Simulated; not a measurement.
## What a change does: band-structure calculation on AlIn$_{3}$As$_{4}$

System: AlIn$_{3}$As$_{4}$ (P-43m, 8 atoms in the cell).
Method of the first run: DFT, r2SCAN, plane waves, PAW, no spin polarisation.

The structure was built on a prototype by a generator; it need not be a known phase. The geometry comes from this level: r2SCAN. Text and figures count atoms from 1; the logs count them from 0 in places.

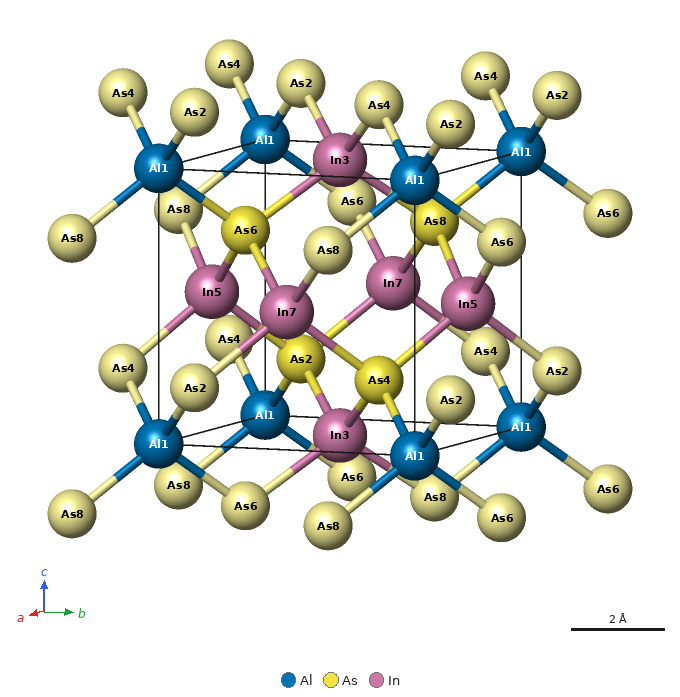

**Figure 1.** The structure as given in the input (ball-and-stick view of the cell of the calculation, seen slightly off an axis; neighbours outside the cell are drawn fainter; atoms are numbered from 1 in the order of the input). An atom can appear more than once, as a periodic image. Near neighbours in the periodic cell (some may lie outside the picture): Al has 4 As at 2.48 Å; As has 1 Al at 2.48 Å and 3 In at 2.64 Å; In has 4 As at 2.64 Å.

### Input, the first run
```yaml
crystal:
  lattice:
    - [5.9952084305, 0.0, 0.0]
    - [0.0, 5.9952084305, 0.0]
    - [0.0, 0.0, 5.9952084305]
  atoms:
    - { symbol: Al, position: [0.0, 0.0, 0.0] }
    - { symbol: As, position: [0.2391548281, 0.2391548281, 0.2391548281] }
    - { symbol: In, position: [0.5, 0.5, 0.0] }
    - { symbol: As, position: [0.7608451719, 0.7608451719, 0.2391548281] }
    - { symbol: In, position: [0.5, 0.0, 0.5] }
    - { symbol: As, position: [0.7608451719, 0.2391548281, 0.7608451719] }
    - { symbol: In, position: [0.0, 0.5, 0.5] }
    - { symbol: As, position: [0.2391548281, 0.7608451719, 0.7608451719] }
kpoints:
  mp_grid: { grid: [4, 4, 4] }
  band_path:
    path: [[0.0, 0.0, 0.0], [0.0, 0.5, 0.0], [0.5, 0.5, 0.0], [0.5, 0.5, 0.5]]
    npoints: 1
hamiltonian:
  xc: r2scan
scf:
  occupations: { method: fixed }
  n_extra_bands: 6
output:
  forces: true
  stress: true
  eigenvalues: true
```

Command:
```bash
dft run input.yaml --threads 4 --pin off --max-ram 6451MiB --backend cpu --events-out ev --progress --plain --runs-dir out
```

Hardware: 4 threads of AMD EPYC (Zen 3), 32 GiB of memory available, shared host.

### Output, shortened to warnings, some set-up lines, iterations and results (the first run)
```
Basis set: ecut = 500 eV, 5449 PW (Γ), exchange–correlation on 180×180×180 points (64 copies of the dense FFT grid, shifted against one another)
Symmetry: 24 space group operations
k-points: 10 of 64 (time reversal used)
Initial density: superposition of atomic densities (neutral atoms: chi_scale 0, normalization atom), corrected by the library's trained network
[...]
SCF iter   1: F=—  HF=-36837.655571 eV  |F-HF|=—  |Δ(HF+E_count)|=         —  Δρ=5.51e-3  dr2=4.74e-2  dr2_τ=3.16e-2  ethr=1.77e-3  ⟨swp⟩=5.1  Hψ=2000  notcnv=0  defer=31
SCF iter   2: F=—  HF=-36837.693719 eV  |F-HF|=—  |Δ(HF+E_count)|=   3.81e-2  Δρ=2.45e-3  dr2=1.11e-2  dr2_τ=2.43e-4  ethr=4.64e-5  ⟨swp⟩=3.0  Hψ=1239  notcnv=0  defer=35
SCF iter   3: F=—  HF=-36837.693222 eV  |F-HF|=—  |Δ(HF+E_count)|=   4.97e-4  Δρ=8.73e-4  dr2=2.02e-3  dr2_τ=2.74e-5  ethr=1.09e-5  ⟨swp⟩=3.1  Hψ=889  notcnv=0  defer=35
SCF iter   4: F=—  HF=-36837.693250 eV  |F-HF|=—  |Δ(HF+E_count)|=   2.86e-5  Δρ=2.29e-4  dr2=1.51e-4  dr2_τ=2.99e-6  ethr=1.98e-6  ⟨swp⟩=3.0  Hψ=938  notcnv=0  defer=35
SCF iter   5: F=—  HF=-36837.693277 eV  |F-HF|=—  |Δ(HF+E_count)|=   2.70e-5  Δρ=7.43e-5  dr2=1.79e-5  dr2_τ=2.22e-7  ethr=1.48e-7  ⟨swp⟩=2.0  Hψ=1063  notcnv=0  defer=28
SCF iter   6: F=—  HF=-36837.693247 eV  |F-HF|=—  |Δ(HF+E_count)|=   3.01e-5  Δρ=1.28e-5  dr2=4.31e-7  dr2_τ=7.54e-9  ethr=1.75e-8  ⟨swp⟩=2.0  Hψ=776  notcnv=0  defer=17
SCF iter   7: F=-36837.693248 eV  HF=-36837.693248 eV  |F-HF|=6.40e-9  |Δ(HF+E_count)|=   3.42e-7  Δρ=2.19e-6  dr2=1.60e-8  dr2_τ=3.13e-10  ethr=9.80e-11  ⟨swp⟩=10.4  Hψ=2649 …
SCF 1 converged in 7 iterations: F = -36837.693248 eV  dr2 = 1.60e-8
NSCF: frozen V_eff on 4 k-points
SCF converged after 7 iterations
Free energy (F): -36837.693248 eV
Harris-Foulkes:  -36837.693248 eV  (|F-HF|=6.40e-9)
Internal energy: -36837.693248 eV  (E = F + TS)
E sigma→0 (E₀):  -36837.693248 eV
Fermi energy:    6.997493 eV
--- Per-component energies (eV) ---
  E_band       = -1294.577914
  E_kinetic    = 1164.887373
  E_local      = -12178.343160  (includes V_loc(G=0)·N_el)
  E_nonlocal   = -1566.342801
  E_hartree    = 5999.290010
  E_xc         = -935.288820
  E_vxc        = -686.958414  (∫ρ·V_xc dr)
  E_paw        = -20420.652108  (= ΣΔE_a)
  E_vpaw       = -67.204224  (= ΣTr[D̂ρ^β])
  E_aug_tail   = -0.000003  (compensation charges beyond the density's cutoff)
  E_vtau       = 40.803990  (kinetic-family band-sum trace: ∫τ·v_τ [+ j·A + Jᵃ·Aᵃ] dr)
  E_ewald      = -8898.250636
  E_core_change = -2.993101  (= ΣΔE_core)
  E_smearing   = -0.000000  (= −TS)
  E_closure    = 0.000000  (closes the sum)
  Σ components = -36837.693248   (vs F -36837.693248, Δ=0.00e0)
--- Forces (eV/Å), atoms counted from 1 ---
  atom   1  Al    -0.00000000     0.00000000    -0.00000000
  atom   2  As    -0.00180652    -0.00180652    -0.00180652
  atom   3  In    -0.00000000     0.00000000    -0.00000000
  atom   4  As     0.00180652     0.00180652    -0.00180652
  atom   5  In    -0.00000000     0.00000000     0.00000000
  atom   6  As     0.00180652    -0.00180652     0.00180652
  atom   7  In    -0.00000000     0.00000000    -0.00000000
  atom   8  As    -0.00180652     0.00180652     0.00180652
  max |Σ_I F_I| component: 2.04e-16 eV/Å
--- Stress (GPa, compression-positive) ---
       -0.016565       0.000000       0.000000
        0.000000      -0.016565      -0.000000
        0.000000      -0.000000      -0.016565
  P = ⅓ Tr σ = -0.0166 GPa (-0.166 kbar)
```

For the second run the input was changed thus:
```diff
-    path: [[0.0, 0.0, 0.0], [0.0, 0.5, 0.0], [0.5, 0.5, 0.0], [0.5, 0.5, 0.5]]
-    npoints: 1
+    path:
+      - [[0.0, 0.0, 0.0], [1.451006596491e-50, 0.5, 1.766846777202e-34], [0.5, 0.5, 4.229724102998e-34], [0.0, 0.0, 0.0], [0.5, 0.5, 0.5], [1.451006596491e-50, 0.5, 1.766846777202e-34]]
+      - [[0.5, 0.5, 0.5], [0.5, 0.5, 4.229724102998e-34]]
+    npoints: 10
-  xc: r2scan
+  xc: pbe
-  occupations: { method: fixed }
+  occupations: { method: fermi_dirac, width: 0.02 }
```

What does this change do to the results?

The total energies belong to different methods, so their difference says nothing on which is more stable or more accurate. The gap on the mesh goes from 0.69 to 0.23 eV. The pressure goes from −0.02 to 1.96 GPa. The largest force goes from 0.003 to 0.046 eV/Å. The functional changes from r2SCAN to PBE. The number of SCF iterations is the same. The default cutoff goes from 500 to 420 eV with the change. The plane waves at Γ go from 5449 to 4169.

### Output, shortened to warnings, some set-up lines, iterations and results (the second run)
```
Basis set: ecut = 420 eV, 4169 PW (Γ), exchange–correlation on 90×90×90 points (8 copies of the dense FFT grid, shifted against one another)
Symmetry: 24 space group operations
k-points: 10 of 64 (time reversal used)
Initial density: superposition of atomic densities (neutral atoms: chi_scale 0, normalization atom), corrected by the library's trained network
[...]
SCF iter   1: F=—  HF=-36757.880575 eV  |F-HF|=—  |Δ(HF+E_count)|=         —  Δρ=1.99e-3  dr2=1.77e-2  ethr=1.77e-3  ⟨swp⟩=6.6  Hψ=2208  notcnv=0
SCF iter   2: F=—  HF=-36757.872245 eV  |F-HF|=—  |Δ(HF+E_count)|=   8.33e-3  Δρ=1.00e-3  dr2=4.18e-3  ethr=1.74e-5  ⟨swp⟩=2.1  Hψ=1016  notcnv=0  defer=15
SCF iter   3: F=—  HF=-36757.871568 eV  |F-HF|=—  |Δ(HF+E_count)|=   6.77e-4  Δρ=3.63e-4  dr2=4.27e-4  ethr=4.10e-6  ⟨swp⟩=2.6  Hψ=845  notcnv=0  defer=15
SCF iter   4: F=—  HF=-36757.871617 eV  |F-HF|=—  |Δ(HF+E_count)|=   4.92e-5  Δρ=1.51e-4  dr2=7.55e-5  ethr=4.19e-7  ⟨swp⟩=3.0  Hψ=1088  notcnv=0  defer=15
SCF iter   5: F=—  HF=-36757.871617 eV  |F-HF|=—  |Δ(HF+E_count)|=   5.75e-7  Δρ=4.45e-5  dr2=6.51e-6  ethr=7.40e-8  ⟨swp⟩=2.0  Hψ=1065  notcnv=0  defer=15
SCF iter   6: F=—  HF=-36757.871623 eV  |F-HF|=—  |Δ(HF+E_count)|=   5.41e-6  Δρ=2.41e-5  dr2=1.01e-6  ethr=6.39e-9  ⟨swp⟩=2.0  Hψ=1065  notcnv=0  defer=15
SCF iter   7: F=-36757.871624 eV  HF=-36757.871624 eV  |F-HF|=5.52e-8  |Δ(HF+E_count)|=   1.04e-6  Δρ=4.59e-6  dr2=3.49e-8  ethr=9.80e-11  ⟨swp⟩=7.0  Hψ=2606  notcnv=0
SCF 1 converged in 7 iterations: F = -36757.871624 eV  dr2 = 3.49e-8
NSCF: frozen V_eff on 62 k-points
SCF converged after 7 iterations
Free energy (F): -36757.871624 eV
Harris-Foulkes:  -36757.871624 eV  (|F-HF|=5.52e-8)
Internal energy: -36757.871573 eV  (E = F + TS)
E sigma→0 (E₀):  -36757.871598 eV
Entropy (-TS):   -0.000051 eV (-0.006 meV/atom)
Fermi energy:    7.342128 eV
--- Per-component energies (eV) ---
  E_band       = -1227.701015
  E_kinetic    = 1165.691788
  E_local      = -12165.692918  (includes V_loc(G=0)·N_el)
  E_nonlocal   = -1569.885087
  E_hartree    = 5987.635330
  E_xc         = -1001.886123
  E_vxc        = -643.254575  (∫ρ·V_xc dr)
  E_paw        = -20275.484036  (= ΣΔE_a)
  E_vpaw       = 10.181321  (= ΣTr[D̂ρ^β])
  E_aug_tail   = 0.000109  (compensation charges beyond the density's cutoff)
  E_ewald      = -8898.250636
  E_smearing   = -0.000051  (= −TS)
  E_closure    = -0.000000  (closes the sum)
  Σ components = -36757.871624   (vs F -36757.871624, Δ=0.00e0)
--- Forces (eV/Å), atoms counted from 1 ---
  atom   1  Al    -0.00000000     0.00000000    -0.00000000
  atom   2  As    -0.02643055    -0.02643055    -0.02643055
  atom   3  In    -0.00000000     0.00000000    -0.00000000
  atom   4  As     0.02643055     0.02643055    -0.02643055
  atom   5  In    -0.00000000    -0.00000000     0.00000000
  atom   6  As     0.02643055    -0.02643055     0.02643055
  atom   7  In    -0.00000000    -0.00000000    -0.00000000
  atom   8  As    -0.02643055     0.02643055     0.02643055
  max |Σ_I F_I| component: 2.46e-16 eV/Å
--- Stress (GPa, compression-positive) ---
        1.956004      -0.000000       0.000000
        0.000000       1.956004      -0.000000
       -0.000000      -0.000000       1.956004
  P = ⅓ Tr σ = 1.9560 GPa (19.560 kbar)
```

### The two runs side by side

```tsv
quantity	the first run	the second run
outcome	converged	converged
free energy per atom (eV)	−4604.7117	−4594.7340
gap on the mesh (eV)	0.69	0.23
pressure (GPa)	−0.02	1.96
largest force (eV/Å)	0.003	0.046
SCF iterations	7	7
irreducible k-points	10	10
plane waves at Γ	5449	4169
wall time (shared host)	11 s	15 s
```
